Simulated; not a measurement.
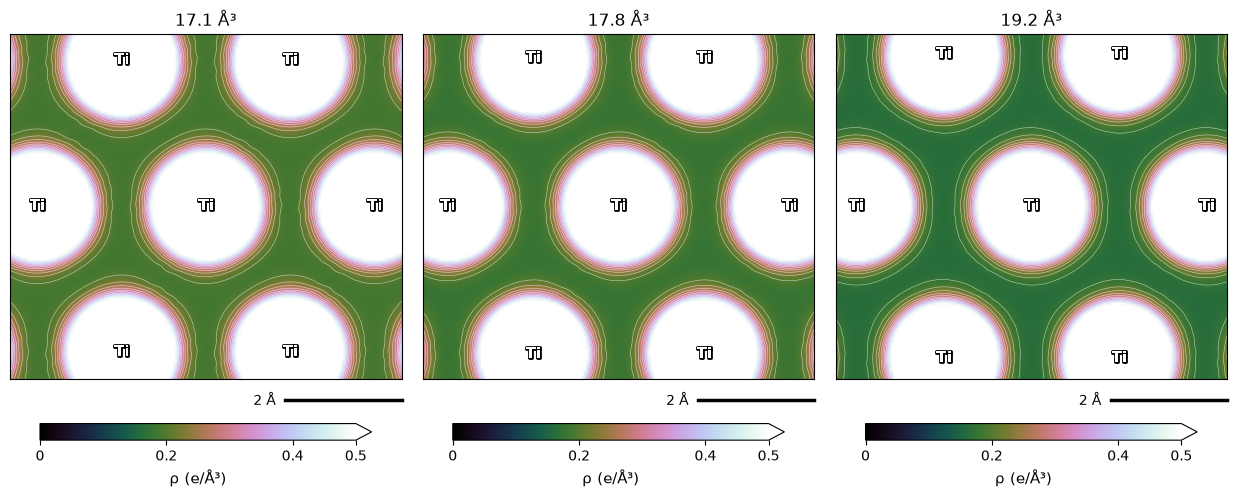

Ti. The valence charge density (pseudo) of cells scaled evenly to different volumes (given per atom above each panel), on the (001) plane of each (indices in the axes of the cell below), at one length scale and on one colour scale.

A generated structure, not necessarily the stable one; computed without spin polarisation.

Method: DFT, BLYP, plane waves (420 eV) with PAW, scalar-relativistic.

The largest cell:

```xyz
1
Lattice="0.0000 2.1272 2.1272 2.1272 0.0000 2.1272 2.1272 2.1272 0.0000" Properties=species:S:1:pos:R:3 pbc="T T T"
Ti    0.0000    0.0000    0.0000
```

| volume (Å³/atom) | Ti–Ti contact in the plane (Å) | ρ at its midpoint (e/Å³) | 
| --- | --- | --- |
| 17.11 | 2.892 | 0.187 | 
| 17.82 | 2.932 | 0.178 | 
| 18.54 | 2.971 | ? | 
| 19.25 | 3.008 | 0.166 | 

What values belong in the row with question marks?

Over the known rows ln ρ falls by 1.01 per Å of Ti–Ti distance (a least-squares line), which gives 0.172 e/Å³ at 2.971 Å; the calculation gives 0.171 e/Å³.

Cost: 4 timed runs behind this took 0.58 to 1.1 s of wall time each, on 2 threads of Intel Xeon 6975P-C (Granite Rapids). The hosts were shared, and the program was a development build.
